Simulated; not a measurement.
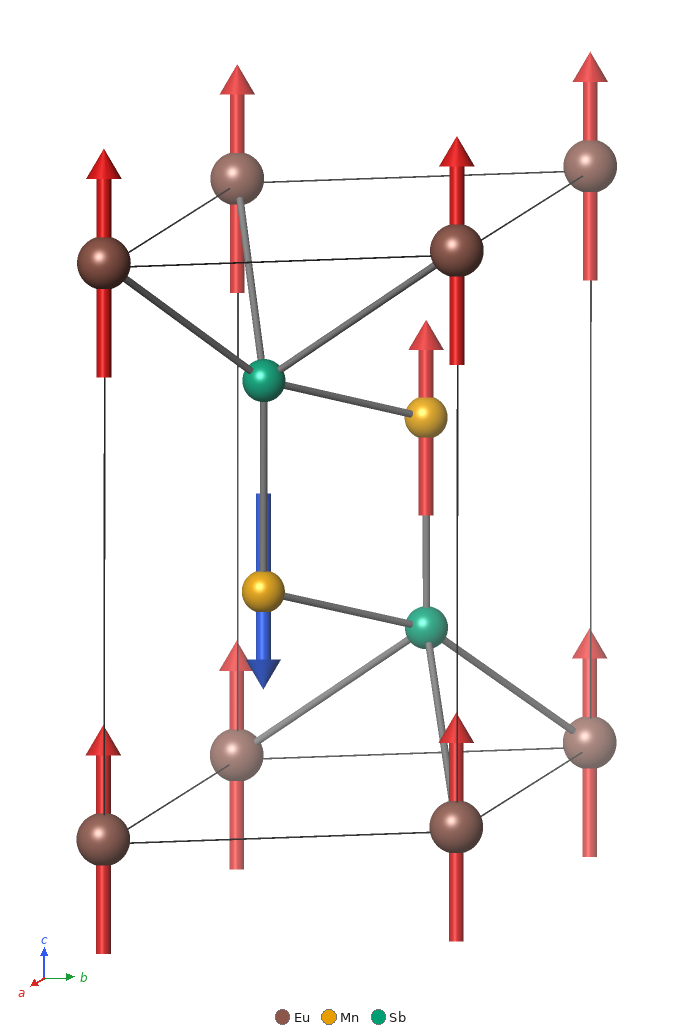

We look at a ball-and-stick model of the crystal slightly off an axis. The wireframe shows the simulation cell. Arrows are the site magnetic moments above 0.25 μB; longer means larger, and red and blue are up and down (without spin-orbit coupling the axis itself is arbitrary).

This is the lowest state found for EuMn$_{2}$Sb$_{2}$. Run with DFT, PAW plane waves, PBE+U and these settings: a basis cut at 420 eV, k-grid 5×5×3, Fermi-Dirac smearing of 0.1 eV, U_eff = 2.78 eV on Mn d, collinear spins.

> What do the arrows say about the order?

Ferrimagnetic (within this cell). Site moments: 1 Eu +6.8 μB, 1 Mn +4.3 μB and 1 Mn −4.4 μB. The net spin moment of the whole cell is 7.0 μB.

Note that this is a known structure type with the cell strained and the atoms shaken on purpose, and that it hasn't been relaxed. An electronic-structure calculation with the program was run on it.

Run time: the run behind this (5 atoms in its input) took 98 s on one thread (processor not recorded). The program was a development build.
